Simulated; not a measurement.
**Geometry relaxation, with input and output: LaBi (part 1 of 2)**

LaBi (2 atoms in the cell), computed with DFT, r2SCAN+rVV10, plane waves, PAW, no spin polarisation.

The structure was built on a prototype by a generator. The geometry comes from this level: PBEsol. Figures and captions count atoms from 1; the log counts them from 0 in places.

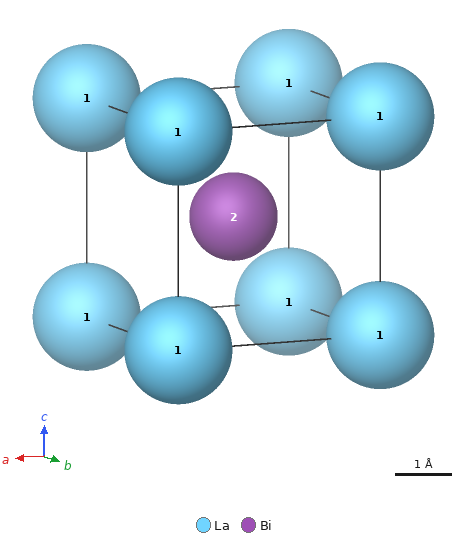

Fig. 1: The structure as given in the input (spheres-only view of the cell of the calculation, seen at an oblique angle; atoms are numbered from 1 in the order of the input).

## Summary

- outcome: converged
- space group (tolerance 0.01 Å): Pm-3m (221)
- electrons treated: 26
- free energy: −18672.3082 eV
- Fermi energy: 11.973 eV
- band gap: none (metallic)
- pressure: −0.04 GPa
- final volume: 65.23 Å³
- largest force (length of the vector) at the end: under 0.001 eV/Å
- final cell: a = 4.026 Å, b = 4.026 Å, c = 4.026 Å, α = 90.00°, β = 90.00°, γ = 90.00°
- hardware: 2 threads of Intel Xeon (Granite Rapids), 32 GiB of memory available, shared host
- wall time: 11 s (CPU time 22 s)
- peak memory: 0.66 GiB

## Notes

Spin–orbit coupling is left out, which matters for Bi.

## The input
```yaml
crystal:
  lattice:
    - [3.9821208487, 0.0, 0.0]
    - [0.0, 3.9821208487, 0.0]
    - [0.0, 0.0, 3.9821208487]
  atoms:
    - { symbol: La, position: [0.0, 0.0, 0.0] }
    - { symbol: Bi, position: [0.5, 0.5, 0.5] }
kpoints:
  mp_grid: { grid: [6, 6, 6] }
hamiltonian:
  xc: r2scan
  dispersion: rvv10
scf:
  occupations: { method: fermi_dirac, width: 0.03 }
relax:
  f_tol: 0.01
  cell: {}
  max_steps: 120
output:
  write_density: true
  write_potential: true
  elf: true
  volumetric_format: npy
```

Command:
```bash
dft run input.yaml --threads 2 --pin off --max-ram 2211MiB --backend cpu --events-out ev --progress --plain --runs-dir out
```

## What the program printed
```
Engine: dft, x86_64-unknown-linux-gnu
Pseudopotentials: kind: paw
Pseudopotential: La, paw, valence charge 11, recommended cutoff 500 eV (meta_gga), La.paw
Pseudopotential: Bi, paw, valence charge 15, recommended cutoff 500 eV (meta_gga), Bi.paw
Functional definition: r2SCAN+rVV10
  parameter k0 = 0.174
  parameter k1 = 0.065
  parameter a1 = 4.9479
  exchange = r2scan_x(k0 = k0, k1 = k1, a1 = a1)
  correlation = r2scan_c + rvv10(11.95, 0.0093)
Crystal: 2 atoms, lattice volume = 63.146 Å³
Basis set: ecut = 500 eV, 1575 PW (Γ), exchange–correlation on 144×144×144 points (64 copies of the dense FFT grid, shifted against one another)
Bands: 17, of which v1, the nominal top of the filled ones, is band 13 counted from 1 (12 counted from 0)
Symmetry: 48 space group operations
Space group: Pm-3m (ITA 221), of the structure as read, at distance tolerance 4.0e-5 Å
k-points: 20 of 216
Non-local potential: La, projectors of the file, l = 0: 3, l = 1: 2, l = 2: 2, l = 3: 3
Non-local potential: Bi, projectors of the file, l = 0: 2, l = 1: 2, l = 2: 2, l = 3: 2
PAW form: soft (Blöchl's): semilocal exchange-correlation on the pseudo side does not see the compensation charge
rVV10 density: all electrons in the spheres
PAW frozen core: La, regenerated for the run's functional (the file was generated under x = pbe(κ = 0.804, μ = 0.2195149727645171), c = pbe(β = 0.06672455060314922))
PAW frozen core: Bi, regenerated for the run's functional (the file was generated under x = pbe(κ = 0.804, μ = 0.2195149727645171), c = pbe(β = 0.06672455060314922))
PAW one-centre angular grid: La, 974 points (default); XC on 160 Gauss nodes
PAW one-centre angular grid: Bi, 590 points (default); XC on 160 Gauss nodes
Initial density: superposition of atomic densities (neutral atoms: chi_scale 0, normalization atom), corrected by the library's trained network
Initial wavefunctions: pseudopotential atomic-orbital guess
Functional: x = r2scan, c = r2scan + rvv10(b = 11.95, C = 0.0093); τ floored in thin density (d = 2e-4 eV/Å³)
SCF iter   1: F=—  HF=-18672.264678 eV  |F-HF|=—  |Δ(HF+E_count)|=         —  Δρ=1.34e-2  dr2=3.27e-1  dr2_τ=6.22e-3  ethr=1.77e-3  ⟨swp⟩=5.1  Hψ=1599  notcnv=0
preconditioner: auto → Resta (q_TF=auto, 2.353 Å⁻¹)  ε∞=5.5  [insulator: Δε(μ)=0.147 eV  Ē_g=6.209 eV  σ=0.030 eV  W_gap=0.74  n_scr=18 (ndim 8)  ℏωp=13.2 eV  f_vac=0.000  D(μ)=0.62/eV (n_scr^D=0)  ε∞_Penn≈5.5]
SCF iter   2: F=—  HF=-18672.298643 eV  |F-HF|=—  |Δ(HF+E_count)|=   3.40e-2  Δρ=7.06e-3  dr2=7.86e-2  dr2_τ=1.30e-3  ethr=1.26e-3  ⟨swp⟩=3.5  Hψ=757  notcnv=0
SCF iter   3: F=—  HF=-18672.294046 eV  |F-HF|=—  |Δ(HF+E_count)|=   4.60e-3  Δρ=1.91e-3  dr2=2.38e-3  dr2_τ=1.52e-4  ethr=3.02e-4  ⟨swp⟩=3.2  Hψ=604  notcnv=0
SCF iter   4: F=—  HF=-18672.296144 eV  |F-HF|=—  |Δ(HF+E_count)|=   2.10e-3  Δρ=7.51e-4  dr2=6.22e-4  dr2_τ=1.01e-5  ethr=9.16e-6  ⟨swp⟩=2.8  Hψ=715  notcnv=0
SCF iter   5: F=—  HF=-18672.296347 eV  |F-HF|=—  |Δ(HF+E_count)|=   2.04e-4  Δρ=1.67e-4  dr2=2.94e-5  dr2_τ=6.77e-7  ethr=2.39e-6  ⟨swp⟩=2.0  Hψ=548  notcnv=0
SCF iter   6: F=—  HF=-18672.296306 eV  |F-HF|=—  |Δ(HF+E_count)|=   4.14e-5  Δρ=6.14e-5  dr2=5.22e-6  dr2_τ=2.76e-8  ethr=1.13e-7  ⟨swp⟩=2.5  Hψ=571  notcnv=0
SCF iter   7: F=-18672.296306 eV  HF=-18672.296306 eV  |F-HF|=4.80e-8  |Δ(HF+E_count)|=   4.94e-7  Δρ=8.77e-6  dr2=3.46e-8  dr2_τ=6.58e-10  ethr=3.85e-10  ⟨swp⟩=8.2  Hψ=2651  notcnv=0
SCF 1 converged in 7 iterations: F = -18672.296306 eV  dr2 = 3.46e-8
  greatest PAW one-centre occupation: 0.985 electrons in one spin orbital (limit 2), on the Bi atom at site 1 (counted from 0), in its partial waves of l = 2
relax step   1: F+E_penalty+E_count = -18672.29630569 eV  Δ(F+E_penalty+E_count) = +0.000e0 eV  max|allowed force component| = 9.009e-29 eV/Å  Δτ_max = 0.0000 Å  P = +1.914 GPa  Ω = 63.146 Å³  (7 SCF iters, dr2 threshold 1.00e-7 eV, accepted)
Crystal: 2 atoms, lattice volume = 66.170 Å³
Basis set: ecut = 500 eV, 1743 PW (Γ), exchange–correlation on 144×144×144 points (64 copies of the dense FFT grid, shifted against one another)
rVV10 density: all electrons in the spheres
Initial density: handed on by an earlier stage of this run
Initial wavefunctions: those handed on with the density
iter 1 solved again at ethr=2.40e-5 eV; its pass at ethr=3.10e-3 eV (dr2=6.24e-3 eV) is discarded
SCF iter   1: F=—  HF=-18672.251628 eV  |F-HF|=—  |Δ(HF+E_count)|=         —  Δρ=2.16e-3  dr2=7.29e-3  dr2_τ=1.74e-2  ethr=2.40e-5  ⟨swp⟩=2.0  Hψ=3051  notcnv=0
preconditioner: auto → Resta (q_TF=auto, 2.335 Å⁻¹)  ε∞=6.5  [insulator: Δε(μ)=0.154 eV  Ē_g=5.518 eV  σ=0.030 eV  W_gap=0.83  n_scr=18 (ndim 8)  ℏωp=12.9 eV  f_vac=0.000  D(μ)=0.76/eV (n_scr^D=0)  ε∞_Penn≈6.5]
SCF iter   2: F=—  HF=-18672.305087 eV  |F-HF|=—  |Δ(HF+E_count)|=   5.35e-2  Δρ=9.97e-4  dr2=1.22e-3  dr2_τ=3.36e-5  ethr=2.40e-5  ⟨swp⟩=2.1  Hψ=682  notcnv=0
SCF iter   3: F=—  HF=-18672.304982 eV  |F-HF|=—  |Δ(HF+E_count)|=   1.04e-4  Δρ=2.87e-4  dr2=4.21e-5  dr2_τ=2.55e-6  ethr=4.69e-6  ⟨swp⟩=2.4  Hψ=493  notcnv=0
SCF iter   4: F=—  HF=-18672.305037 eV  |F-HF|=—  |Δ(HF+E_count)|=   5.46e-5  Δρ=8.89e-5  dr2=5.75e-6  dr2_τ=4.30e-7  ethr=1.62e-7  ⟨swp⟩=2.0  Hψ=680  notcnv=0
SCF iter   5: F=—  HF=-18672.305041 eV  |F-HF|=—  |Δ(HF+E_count)|=   4.05e-6  Δρ=3.69e-5  dr2=8.94e-7  dr2_τ=2.00e-8  ethr=2.21e-8  ⟨swp⟩=2.0  Hψ=484  notcnv=0
SCF iter   6: F=-18672.305042 eV  HF=-18672.305042 eV  |F-HF|=1.99e-8  |Δ(HF+E_count)|=   1.24e-6  Δρ=7.14e-6  dr2=5.02e-8  dr2_τ=5.36e-10  ethr=7.69e-10  ⟨swp⟩=9.8  Hψ=2760  notcnv=0
SCF 2 converged in 6 iterations: F = -18672.305042 eV  dr2 = 5.02e-8
relax step   2: F+E_penalty+E_count = -18672.30504237 eV  Δ(F+E_penalty+E_count) = -8.737e-3 eV  max|allowed force component| = 1.167e-29 eV/Å  Δτ_max = 0.0000 Å  P = -0.821 GPa  Ω = 66.170 Å³  energy of the carried Pulay correction = -5.903e-4 eV  (6 SCF iters, dr2 threshold 2.00e-7 eV, accepted)
Crystal: 2 atoms, lattice volume = 65.232 Å³
Basis set: ecut = 500 eV, 1647 PW (Γ), exchange–correlation on 144×144×144 points (64 copies of the dense FFT grid, shifted against one another)
rVV10 density: all electrons in the spheres
iter 1 solved again at ethr=1.95e-6 eV; its pass at ethr=3.10e-3 eV (dr2=5.08e-4 eV) is discarded
SCF iter   1: F=—  HF=-18672.303222 eV  |F-HF|=—  |Δ(HF+E_count)|=         —  Δρ=6.76e-4  dr2=7.67e-4  dr2_τ=1.56e-3  ethr=1.95e-6  ⟨swp⟩=2.9  Hψ=2847  notcnv=0
eigensolver tolerance schedule calibrated: the retry pair's looser diagonalisation under-reported the residual by θ = 0.34 (0.11/decade); ethr = c·dr2/N_el runs at the constant in force after the calibration composes with the one it found (an armed cap, an earlier calibration), c = 9.0e-2
preconditioner: auto → Resta (q_TF=auto, 2.341 Å⁻¹)  ε∞=2.8  [insulator: Δε(μ)=0.099 eV  Ē_g=16.636 eV  σ=0.030 eV  W_gap=0.58  n_scr=18 (ndim 8)  ℏωp=22.5 eV  f_vac=0.000  D(μ)=0.95/eV (n_scr^D=6)  ε∞_Penn≈2.8]
SCF iter   2: F=—  HF=-18672.307717 eV  |F-HF|=—  |Δ(HF+E_count)|=   4.50e-3  Δρ=2.57e-4  dr2=3.25e-5  dr2_τ=6.16e-6  ethr=1.95e-6  ⟨swp⟩=2.2  Hψ=687  notcnv=0
SCF iter   3: F=—  HF=-18672.307762 eV  |F-HF|=—  |Δ(HF+E_count)|=   4.46e-5  Δρ=1.17e-4  dr2=5.67e-6  dr2_τ=3.81e-7  ethr=1.12e-7  ⟨swp⟩=2.4  Hψ=500  notcnv=0
SCF iter   4: F=—  HF=-18672.307768 eV  |F-HF|=—  |Δ(HF+E_count)|=   6.19e-6  Δρ=2.88e-5  dr2=5.56e-7  dr2_τ=2.98e-8  ethr=1.96e-8  ⟨swp⟩=2.2  Hψ=484  notcnv=0
SCF iter   5: F=-18672.307768 eV  HF=-18672.307768 eV  |F-HF|=2.26e-10  |Δ(HF+E_count)|=   5.34e-7  Δρ=7.20e-6  dr2=5.74e-8  dr2_τ=5.28e-10  ethr=6.91e-10  ⟨swp⟩=9.8  Hψ=2603  notcnv=0
SCF 3 converged in 5 iterations: F = -18672.307768 eV  dr2 = 5.74e-8
relax step   3: F+E_penalty+E_count = -18672.30776834 eV  Δ(F+E_penalty+E_count) = -2.726e-3 eV  max|allowed force component| = 7.067e-30 eV/Å  Δτ_max = 0.0000 Å  P = -0.039 GPa  Ω = 65.232 Å³  energy of the carried Pulay correction = -4.102e-4 eV  (5 SCF iters, dr2 threshold 2.00e-7 eV, accepted)
rVV10 density: all electrons in the spheres
Initial wavefunctions: pseudopotential atomic-orbital guess (no wavefunctions were taken with the density)
iter 1 solved again at ethr=1.69e-7 eV; its pass at ethr=3.10e-3 eV (dr2=4.39e-5 eV) is discarded
SCF iter   1: F=—  HF=-18672.308146 eV  |F-HF|=—  |Δ(HF+E_count)|=         —  Δρ=9.62e-5  dr2=2.34e-7  dr2_τ=8.40e-7  ethr=1.69e-7  ⟨swp⟩=3.6  Hψ=2541  notcnv=0
preconditioner: auto → Resta (q_TF=auto, 2.341 Å⁻¹)  ε∞=6.5  [insulator: Δε(μ)=0.116 eV  Ē_g=5.563 eV  σ=0.030 eV  W_gap=0.67  n_scr=18 (ndim 8)  ℏωp=13.0 eV  f_vac=0.000  D(μ)=0.88/eV (n_scr^D=6)  ε∞_Penn≈6.5]
SCF iter   2: F=—  HF=-18672.308186 eV  |F-HF|=—  |Δ(HF+E_count)|=   4.01e-5  Δρ=4.90e-5  dr2=8.36e-8  dr2_τ=6.03e-7  ethr=9.02e-10  ⟨swp⟩=2.4  Hψ=628  notcnv=0
SCF iter   3: F=—  HF=-18672.308196 eV  |F-HF|=—  |Δ(HF+E_count)|=   1.03e-5  Δρ=2.20e-6  dr2=2.53e-9  dr2_τ=7.26e-10  ethr=3.21e-10  ⟨swp⟩=2.0  Hψ=608  notcnv=0
SCF iter   4: F=—  HF=-18672.308196 eV  |F-HF|=—  |Δ(HF+E_count)|=   8.31e-9  Δρ=1.00e-6  dr2=6.40e-10  dr2_τ=2.83e-11  ethr=9.72e-12  ⟨swp⟩=2.0  Hψ=584  notcnv=0
SCF iter   5: F=—  HF=-18672.308196 eV  |F-HF|=—  |Δ(HF+E_count)|=   1.09e-9  Δρ=2.94e-7  dr2=4.87e-11  dr2_τ=4.44e-12  ethr=2.46e-12  ⟨swp⟩=2.4  Hψ=580  notcnv=0
SCF iter   6: F=-18672.308196 eV  HF=-18672.308196 eV  |F-HF|=2.18e-11  |Δ(HF+E_count)|=  1.20e-10  Δρ=1.21e-7  dr2=7.27e-12  dr2_τ=8.27e-13  ethr=1.00e-12  ⟨swp⟩=7.0  Hψ=1789  notcnv=0
SCF 4 converged in 6 iterations: F = -18672.308196 eV  dr2 = 7.27e-12
relax step   4: F+E_penalty+E_count = -18672.30819649 eV  Δ(F+E_penalty+E_count) = -4.282e-4 eV  max|allowed force component| = 1.055e-29 eV/Å  Δτ_max = 0.0000 Å  P = -0.037 GPa  Ω = 65.232 Å³  stress off target by 3.69e-2 GPa  SCF on the basis re-selected at this cell (its energy is not comparable with the rows above)  (6 SCF iters)
```

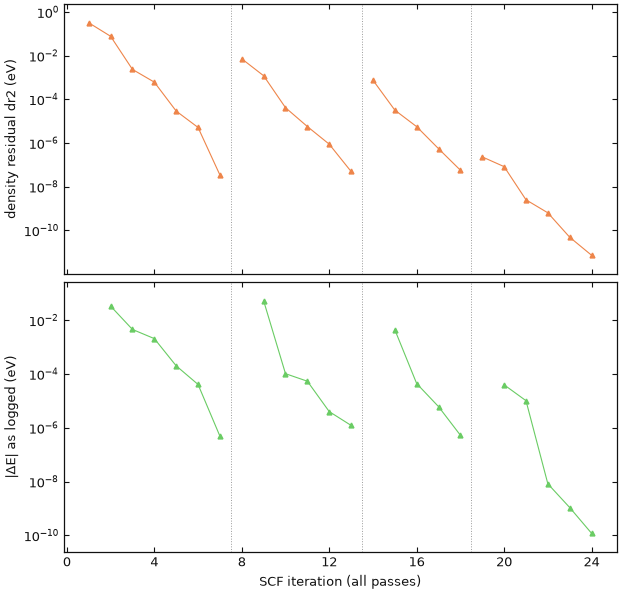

Fig. 2: Convergence of the self-consistent field: density residual dr2 and size of the energy change against the SCF iteration. The dotted lines part the SCF passes of the relaxation: geometry steps, rejected trials and re-solves on a re-selected basis. The passes take 7, 6, 5 and 6 iterations.

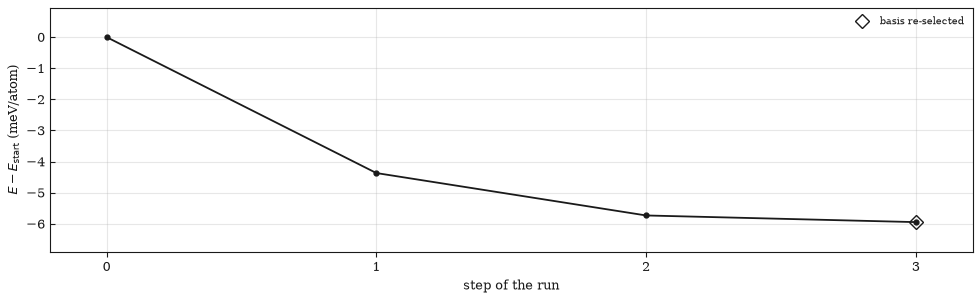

Fig. 3: Progress of the relaxation, step by step (the first geometry is step 0 here and step 1 in the log).
